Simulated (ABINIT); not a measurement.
# Single-point calculation of TiO

The run: single-point calculation of TiO (2 atoms in the cell). Method and program: Kohn-Sham DFT of a periodic cell, PBE, JTH PAW PBE v2.0, no spin polarisation (ABINIT 10.8.3).

The structure was built on a prototype by a generator; it need not be a known phase.

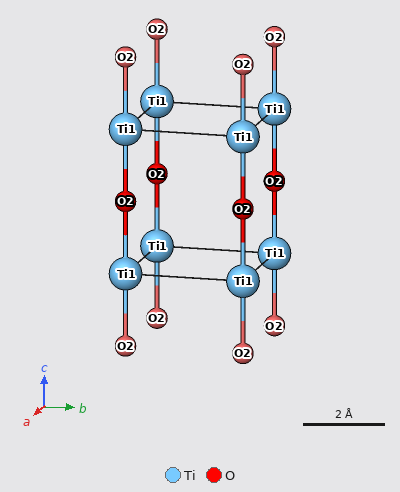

The input geometry (ball-and-stick view of the cell of the calculation, seen slightly off an axis; neighbours outside the cell are drawn fainter; atoms are numbered from 1 in the order of the input). An atom can appear more than once, as a periodic image.

The input
```
# Pseudopotentials
pp_dirpath "./"
pseudos "Ti.GGA_PBE-JTH.xml, O.GGA_PBE-JTH.xml"

# Structure
structure "poscar:POSCAR"
natom 2

# Plane-wave basis
ecut 23.0
pawecutdg 45.0
pawxcdev 0
pawovlp 30

# k points
kptopt 1
ngkpt 9 9 7
nshiftk 1
shiftk 0.0 0.0 0.0

# Exchange and correlation
ixc 11

# Bands and occupations
nband 13
occopt 3
tsmear 0.05 eV

# SCF cycle
nstep 100
tolvrs 1.0e-9

# Output
iomode 3
prtwf 0
prtden 0
prteig 0
prtebands 0
enunit 2
```

File POSCAR
```
TiO
1.0
    3.0093900000      0.0000000000      0.0000000000
    0.0000000000      3.0093900000      0.0000000000
    0.0000000000      0.0000000000      3.6804200000
Ti O
1 1
Direct
    0.0000000000      0.0000000000      0.0000000000  Ti
    0.0000000000      0.0000000000      0.5000000000  O
```

Run as:
```bash
abinit run.abi > log 2>&1
```

Output
```
.Version 10.8.3 of ABINIT
 Symmetries : space group P4/m m m (#123); Bravais tP (primitive tetrag.)
================================================================================
 Values of the parameters that define the memory need of the present run
     intxc =       0    ionmov =       0      iscf =      17    lmnmax =      18
     lnmax =       6     mgfft =      32  mpssoang =       3    mqgrid =    3001
     natom =       2  nloc_mem =       2    nspden =       1   nspinor =       1
    nsppol =       1      nsym =      16    n1xccc =       1    ntypat =       2
    occopt =       3   xclevel =       2
       mpw =        1200          nfft =       23328          nkpt =          60
 PAW method is used; the additional fine FFT grid is defined by:
   mgfftf=        45    nfftf =     58320
================================================================================
================================================================================

--------------------------------------------------------------------------------
------------- Echo of variables that govern the present computation ------------
--------------------------------------------------------------------------------
 -outvars: echo values of preprocessed input variables --------
            acell      1.0000000000E+00  1.0000000000E+00  1.0000000000E+00 Bohr
              amu      4.78800000E+01  1.59994000E+01
             ecut      2.30000000E+01 Hartree
           enunit           2
                       outvar_i_n : Printing only first  50 k-points.
              ixc          11
                       outvar_i_n : Printing only first  50 k-points.
         kptrlatt        9    0    0      0    9    0      0    0    7
          kptrlen      4.86849008E+01
            natom           2
            nband          13
            ngfft          27      27      32
          ngfftdg          36      36      45
             nkpt          60
            nstep         100
             nsym          16
           ntypat           2
                       prtocc : prtvol=0, do not print more k-points.
           occopt           3
        pawecutdg      4.50000000E+01 Hartree
          pawovlp      3.0000000000E+01
         pawxcdev           0
           prtden           0
        prtebands           0
           prteig           0
            prtwf           0
            rprim      5.6869229060E+00  0.0000000000E+00  0.0000000000E+00
                       0.0000000000E+00  5.6869229060E+00  0.0000000000E+00
                       0.0000000000E+00  0.0000000000E+00  6.9549858283E+00
          spgroup         123
           tolvrs      1.00000000E-09
           tsmear      1.83746611E-03 Hartree
            typat      1  2
           useylm           1
                       outvars : Printing only first  50 k-points.
           xangst      0.0000000000E+00  0.0000000000E+00  0.0000000000E+00
                       0.0000000000E+00  0.0000000000E+00  1.8402100000E+00
            xcart      0.0000000000E+00  0.0000000000E+00  0.0000000000E+00
                       0.0000000000E+00  0.0000000000E+00  3.4774929142E+00
             xred      0.0000000000E+00  0.0000000000E+00  0.0000000000E+00
                       0.0000000000E+00  0.0000000000E+00  5.0000000000E-01
            znucl       22.00000    8.00000

================================================================================

 chkinp: Checking input parameters for consistency.

================================================================================
== DATASET  1 ==================================================================

--- !DatasetInfo
iteration_state: {dtset: 1, }
dimensions: {natom: 2, nkpt: 60, mband: 13, nsppol: 1, nspinor: 1, nspden: 1, mpw: 1200, }
cutoff_energies: {ecut:  23.0, pawecutdg:  45.0, }
electrons: {nelect:   1.80000000E+01, charge:   0.00000000E+00, occopt:   3.00000000E+00, tsmear:   1.83746611E-03, }
meta: {optdriver: 0, ionmov: 0, optcell: 0, iscf: 17, paral_kgb: 0, }
...

 Exchange-correlation functional for the present dataset will be:
  GGA: Perdew-Burke-Ernzerhof functional - ixc=11
  J.P.Perdew, K.Burke, M.Ernzerhof, PRL 77, 3865 (1996)

 Real(R)+Recip(G) space primitive vectors, cartesian coordinates (Bohr,Bohr^-1):
 R(1)=  5.6869229  0.0000000  0.0000000  G(1)=  0.1758420  0.0000000  0.0000000
 R(2)=  0.0000000  5.6869229  0.0000000  G(2)=  0.0000000  0.1758420  0.0000000
 R(3)=  0.0000000  0.0000000  6.9549858  G(3)=  0.0000000  0.0000000  0.1437817
 Unit cell volume ucvol=  2.2493184E+02 bohr^3
 Angles (23,13,12)=  9.00000000E+01  9.00000000E+01  9.00000000E+01 degrees

 Coarse grid specifications (used for wave-functions):

 getcut: wavevector=  0.0000  0.0000  0.0000  ngfft=  27  27  32
         ecut(hartree)=     23.000   => boxcut(ratio)=   2.11771

 Fine grid specifications (used for densities):

 getcut: wavevector=  0.0000  0.0000  0.0000  ngfft=  36  36  45
         ecut(hartree)=     45.000   => boxcut(ratio)=   2.09500

--- Pseudopotential description ------------------------------------------------
- pspini: atom type   1  psp file is ./Ti.GGA_PBE-JTH.xml
 Pseudopotential format is: paw10
 basis_size (lnmax)=  6 (lmn_size= 18), orbitals=   0   0   1   1   2   2
 Spheres core radius: rc_sph= 2.30802695
 Shapefunction is BESSEL type: shapef(r,l)=aa(1,l)*jl(q(1,l)*r)+aa(2,l)*jl(q(2,l)*r)
 Radius for shape functions =  2.01037111
 Compensation charge density is not taken into account in XC energy/potential

- pspini: atom type   2  psp file is ./O.GGA_PBE-JTH.xml
 Pseudopotential format is: paw10
 basis_size (lnmax)=  4 (lmn_size=  8), orbitals=   0   0   1   1
 Spheres core radius: rc_sph= 1.41465230
 Shapefunction is SIN type: shapef(r)=[sin(pi*r/rshp)/(pi*r/rshp)]**2
 Radius for shape functions =  1.20231231
 Compensation charge density is not taken into account in XC energy/potential

   5.41573785E+02                                ecore*ucvol(ha*bohr**3)
--------------------------------------------------------------------------------

================================================================================

--- !BeginCycle
iteration_state: {dtset: 1, }
solver: {iscf: 17, nstep: 100, nline: 4, wfoptalg: 10, }
tolerances: {tolvrs: 1.00E-09, }
...

     iter   Etot(hartree)      deltaE(h)  residm     nres2
 ETOT  1  -72.715334279452    -7.272E+01 5.932E+00 4.591E+00
 ETOT  2  -74.944383817444    -2.229E+00 2.598E-01 4.238E+01
 ETOT  3  -74.923566431501     2.082E-02 7.472E-02 3.429E+01
 ETOT  4  -74.826668806053     9.690E-02 7.274E-02 6.608E-01
 ETOT  5  -74.837869152669    -1.120E-02 5.022E-03 2.668E+00
 ETOT  6  -74.833026109502     4.843E-03 3.227E-03 5.230E-01
 ETOT  7  -74.831955973816     1.070E-03 1.513E-03 4.087E-02
 ETOT  8  -74.831959486453    -3.513E-06 2.254E-04 1.458E-03
 ETOT  9  -74.831963375140    -3.889E-06 3.123E-05 1.103E-03
 ETOT 10  -74.831961619986     1.755E-06 5.342E-05 2.110E-05
 ETOT 11  -74.831961680335    -6.035E-08 9.196E-07 5.526E-06
 ETOT 12  -74.831961680233     1.027E-10 1.095E-07 5.138E-07
 ETOT 13  -74.831961680608    -3.750E-10 7.758E-08 4.492E-08
 ETOT 14  -74.831961680821    -2.128E-10 1.099E-08 9.918E-10

 At SCF step   14       nres2   =  9.92E-10 < tolvrs=  1.00E-09 =>converged.

 Cartesian components of stress tensor (hartree/bohr^3)
  sigma(1 1)= -7.30506801E-06  sigma(3 2)=  0.00000000E+00
  sigma(2 2)= -7.30506801E-06  sigma(3 1)=  0.00000000E+00
  sigma(3 3)= -2.61407050E-05  sigma(2 1)=  0.00000000E+00

--- !ResultsGS
iteration_state: {dtset: 1, }
comment   : Summary of ground state results
lattice_vectors:
- [  5.6869229,   0.0000000,   0.0000000, ]
- [  0.0000000,   5.6869229,   0.0000000, ]
- [  0.0000000,   0.0000000,   6.9549858, ]
lattice_lengths: [   5.68692,    5.68692,    6.95499, ]
lattice_angles: [ 90.000,  90.000,  90.000, ] # degrees, (23, 13, 12)
lattice_volume:   2.2493184E+02
convergence: {deltae: -2.128E-10, res2:  9.918E-10, residm:  1.099E-08, diffor: null, }
etotal    :  -7.48319617E+01
entropy   :   0.00000000E+00
fermie    :   1.32533881E-01
cartesian_stress_tensor: # hartree/bohr^3
- [ -7.30506801E-06,   0.00000000E+00,   0.00000000E+00, ]
- [  0.00000000E+00,  -7.30506801E-06,   0.00000000E+00, ]
- [  0.00000000E+00,   0.00000000E+00,  -2.61407050E-05, ]
pressure_GPa:   3.9964E-01
xred      :
- [  0.0000E+00,   0.0000E+00,   0.0000E+00, Ti]
- [  0.0000E+00,   0.0000E+00,   5.0000E-01,  O]
cartesian_forces: # hartree/bohr
- [ -0.00000000E+00,  -0.00000000E+00,  -0.00000000E+00, ]
- [ -0.00000000E+00,  -0.00000000E+00,  -0.00000000E+00, ]
force_length_stats: {min:   0.00000000E+00, max:   0.00000000E+00, mean:   0.00000000E+00, }
...

 Integrated electronic density in atomic spheres:
 ------------------------------------------------
 Atom  Sphere_radius  Integrated_density
    1        2.30803         10.27629926
    2        1.41465          4.56822409

================================================================================

 ----iterations are completed or convergence reached----

 Mean square residual over all n,k,spin=   33.029E-12; max=  10.991E-09
 reduced coordinates (array xred) for    2 atoms
       0.000000000000      0.000000000000      0.000000000000
       0.000000000000      0.000000000000      0.500000000000
 rms dE/dt=  0.0000E+00; max dE/dt=  0.0000E+00; dE/dt below (all hartree)
    1       0.000000000000      0.000000000000      0.000000000000
    2       0.000000000000      0.000000000000      0.000000000000

 cartesian coordinates (angstrom) at end:
    1      0.00000000000000     0.00000000000000     0.00000000000000
    2      0.00000000000000     0.00000000000000     1.84021000000000

 cartesian forces (hartree/bohr) at end:
    1     -0.00000000000000    -0.00000000000000    -0.00000000000000
    2     -0.00000000000000    -0.00000000000000    -0.00000000000000
 frms,max,avg= 0.0000000E+00 0.0000000E+00   0.000E+00  0.000E+00  0.000E+00 h/b

 cartesian forces (eV/Angstrom) at end:
    1     -0.00000000000000    -0.00000000000000    -0.00000000000000
    2     -0.00000000000000    -0.00000000000000    -0.00000000000000
 frms,max,avg= 0.0000000E+00 0.0000000E+00   0.000E+00  0.000E+00  0.000E+00 e/A
 length scales=  1.000000000000  1.000000000000  1.000000000000 bohr
              =  0.529177210544  0.529177210544  0.529177210544 angstroms
 Fermi (or HOMO) energy (hartree) =   0.13253   Average Vxc (hartree)=  -0.34939
 Eigenvalues (hartree) for nkpt=  60  k points:
 kpt#   1, nband= 13, wtk=  0.00176, kpt=  0.0000  0.0000  0.0000 (reduced coord)
  -1.96678   -1.09604   -1.08978   -1.08978   -0.54065    0.03336    0.03405    0.06512
   0.06512    0.11213    0.20545    0.20545    0.22052
      occupation numbers for kpt#   1
   2.00000    2.00000    2.00000    2.00000    2.00000    2.00000    2.00000    2.00000
   2.00000    1.99997    0.00000    0.00000    0.00000
 prteigrs : prtvol=0 or 1, do not print more k-points.

 Fermi (or HOMO) energy (eV) =   3.60643   Average Vxc (eV)=  -9.50751
 Eigenvalues (   eV  ) for nkpt=  60  k points:
 kpt#   1, nband= 13, wtk=  0.00176, kpt=  0.0000  0.0000  0.0000 (reduced coord)
 -53.51886  -29.82484  -29.65444  -29.65444  -14.71194    0.90768    0.92650    1.77193
   1.77193    3.05114    5.59068    5.59068    6.00070
 prteigrs : prtvol=0 or 1, do not print more k-points.

--- !EnergyTerms
iteration_state     : {dtset: 1, }
comment             : Components of total free energy in Hartree
kinetic             :  1.52162588459529E+01
hartree             :  2.08716879399541E+01
xc                  : -6.13973167523409E+00
Ewald energy        : -4.69761288863876E+01
psp_core            :  2.40772400507625E+00
local_psp           : -6.11510552373966E+01
PAW spherical_terms :  9.39773927377580E-01
internal            : -7.48314710806575E+01
'-kT*entropy'       : -4.96411545999563E-04
total_energy        : -7.48319674922035E+01
total_energy_eV     : -2.03628157097704E+03
...

--- !EnergyTermsDC
iteration_state     : {dtset: 1, }
comment             : '"Double-counting" decomposition of free energy'
band_energy         : -1.13207667177894E+01
Ewald energy        : -4.69761288863876E+01
psp_core            :  2.40772400507625E+00
xc_dc               : -1.96336973254814E+01
PAW spherical_terms :  6.91403655307671E-01
internal            : -7.48314652692746E+01
'-kT*entropy'       : -4.96411545999563E-04
total_energy_dc     : -7.48319616808206E+01
total_energy_dc_eV  : -2.03628141284126E+03
...

--- !EnergyTermsWithPAWCore
iteration_state     : {dtset: 1, }
comment             : 'Components of total free energy, including PAW core contributions'
Total energy        : -9.29104110298110E+02
Total energy DC     : -9.29104104486727E+02
Total energy (eV)   : -2.52822108080504E+04
Total energy DC (eV): -2.52822106499146E+04
...

 Cartesian components of stress tensor (hartree/bohr^3)
  sigma(1 1)= -7.30506801E-06  sigma(3 2)=  0.00000000E+00
  sigma(2 2)= -7.30506801E-06  sigma(3 1)=  0.00000000E+00
  sigma(3 3)= -2.61407050E-05  sigma(2 1)=  0.00000000E+00

-Cartesian components of stress tensor (GPa)         [Pressure=  3.9964E-01 GPa]
- sigma(1 1)= -2.14922521E-01  sigma(3 2)=  0.00000000E+00
- sigma(2 2)= -2.14922521E-01  sigma(3 1)=  0.00000000E+00
- sigma(3 3)= -7.69086094E-01  sigma(2 1)=  0.00000000E+00

== END DATASET(S) ==============================================================
================================================================================

 -outvars: echo values of variables after computation  --------
            acell      1.0000000000E+00  1.0000000000E+00  1.0000000000E+00 Bohr
           etotal     -7.4831961681E+01
            fcart     -0.0000000000E+00 -0.0000000000E+00 -0.0000000000E+00
                      -0.0000000000E+00 -0.0000000000E+00 -0.0000000000E+00
            rprim      5.6869229060E+00  0.0000000000E+00  0.0000000000E+00
                       0.0000000000E+00  5.6869229060E+00  0.0000000000E+00
                       0.0000000000E+00  0.0000000000E+00  6.9549858283E+00
           strten     -7.3050680080E-06 -7.3050680080E-06 -2.6140705027E-05
                       0.0000000000E+00  0.0000000000E+00  0.0000000000E+00
           xangst      0.0000000000E+00  0.0000000000E+00  0.0000000000E+00
                       0.0000000000E+00  0.0000000000E+00  1.8402100000E+00
             xred      0.0000000000E+00  0.0000000000E+00  0.0000000000E+00
                       0.0000000000E+00  0.0000000000E+00  5.0000000000E-01
 Calculation completed.
```

Results in brief

```json
{"quantity": "outcome", "value": "converged"}
{"quantity": "space group (tolerance 0.01 Å)", "value": "P4/mmm (123)"}
{"quantity": "electrons treated", "value": "18"}
{"quantity": "free energy", "value": "−2036.2814 eV"}
{"quantity": "Fermi energy", "value": "3.606 eV"}
{"quantity": "gap on the k-point mesh", "value": "none (metallic)"}
{"quantity": "pressure", "value": "0.40 GPa"}
{"quantity": "largest force (length of the vector)", "value": "under 0.001 eV/Å"}
{"quantity": "hardware", "value": "1 thread of Arm Neoverse V1, 24 GiB of memory available, shared host"}
{"quantity": "wall time", "value": "35 s"}
{"quantity": "peak memory", "value": "0.12 GiB"}
```
